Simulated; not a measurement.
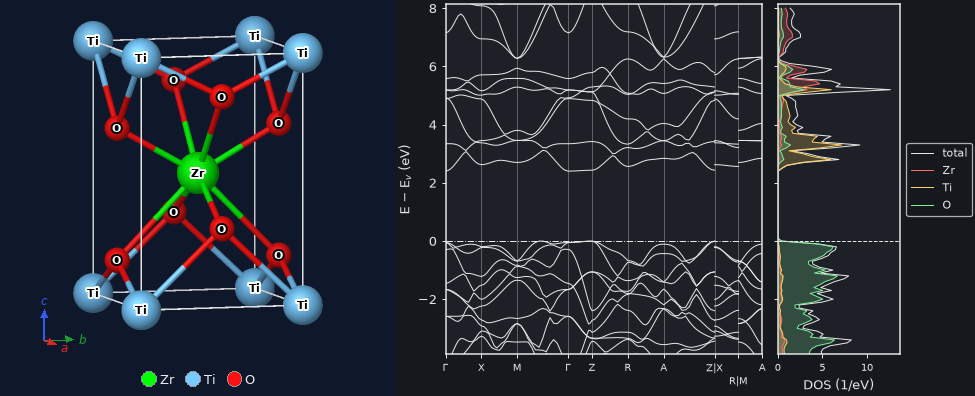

Band structure and density of states, beside the structure. Energies are counted from the top of the valence band. The partial curves are projected on Löwdin-orthogonalised atomic shells.

System: ZrTiO$_{4}$, space group P-4m2 (No. 115), 6 atoms in the cell.

Method: DFT PBE, scalar-relativistic, plane waves, PAW, no spin polarisation, 8×8×6 k mesh, 420 eV cutoff.

Question: What does the band structure say about the gap?

Answer: The material is gapped. The gap along this path is 2.40 eV, from the valence-band top between M and Γ to the conduction-band bottom at Γ; the smallest direct gap, at Z, is only slightly larger at 2.44 eV.

Question: How much do the top valence band and the lowest conduction band disperse along the path?

Answer: The top valence band spans 0.8 eV and the lowest conduction band 0.7 eV.

Question: What is the character of the states on either side of the gap?

Answer: By projected weight, the top eV of the valence band is O almost alone; the bottom eV of the conduction band is Ti (85 %) and O (15 %).

Question: Where is the tallest peak in the window, and which states make it?

Answer: The tallest peak in the window is at 5.2 eV; by projected weight it is Ti (45 %), Zr (30 %) and O (25 %).

The structure is an invented one, so it need not be a known or stable phase.

Time and hardware: the PBE single point behind this (6 atoms in its input) took 66 s on one thread of Intel Xeon Platinum 8488C (Sapphire Rapids), with a peak memory of 0.54 GiB. Launch command: `dft run input.yaml --threads 1 --pin off --max-ram 2560MiB --backend cpu --events-out ev --progress --plain --runs-dir out`. The host was shared with other jobs. The program was a development build.
